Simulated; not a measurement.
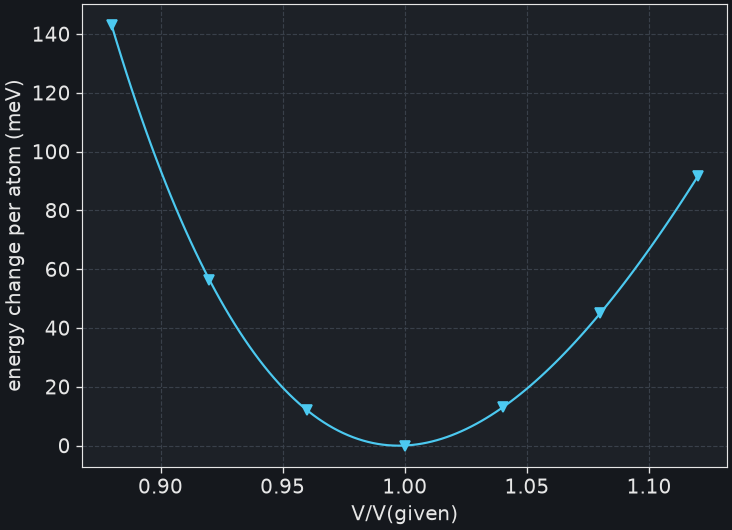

The plot gives the computed energy change per atom against V/V(given).

Method: plane-wave DFT, scalar-relativistic PAW made under PBE with cores redone for the functional, no dispersion; the given relaxed cell is scaled uniformly, energy at zero smearing counts from the unscaled cell, pressure at the given Fermi-Dirac smearing is positive in compression. Level: RPBE, no spin polarisation.

**For which of these solids was it computed?**
A. P, Im-3m (No. 229), 14.4 Å³/atom
B. Pt, Fd-3m (No. 227), 24.8 Å³/atom
C. In, P6/mmm (No. 191), 29.3 Å³/atom

B, Pt: energy change per atom from 0 meV to 143 meV, V0 24.7 Å³/atom, B0 102 GPa. The others give: In, energy change per atom from 0.00 meV to 50.43 meV, V0 29.37 Å³/atom, B0 27.7 GPa; P, energy change per atom from 0.00 meV to 73.71 meV, V0 14.43 Å³/atom, B0 92.7 GPa.

Time and hardware: 21 timed runs behind this (RPBE equation of state) took 0.7 to 4.4 s of wall time each (median 1.4 s), on 2 threads of Arm Neoverse V1 (where recorded). Some hosts were shared with other jobs. The program was a development build.
